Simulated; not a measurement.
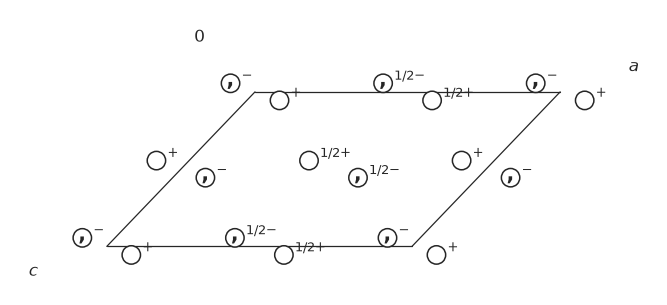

General positions of a space group, projected down b, computed from the operations of a computed or model structure of composition LiTi2O4, which need not be its known form.

A circle is a general position, a comma marks the mirror image, + and − with a fraction give the height (along the projection axis: ½+ is ½ plus the coordinate, − is its negative), and a split circle stands for two positions above each other.

Give the Hermann–Mauguin symbol and number.

C2/c (No. 15); C-centred monoclinic, point group 2/m, 8 general positions a cell.

Write the general positions (in any order).

For each centring vector (0, 0, 0), (1/2, 1/2, 0):
x, y, z
−x, −y, −z
−x, y, −z+1/2
x, −y, z+1/2

Cost: the calculation behind this (14 atoms in its input) took 46 min on 2 threads of Intel Xeon Platinum 8488C (Sapphire Rapids), with a peak memory of 1.5 GiB. The host was shared, and the program was a development build.
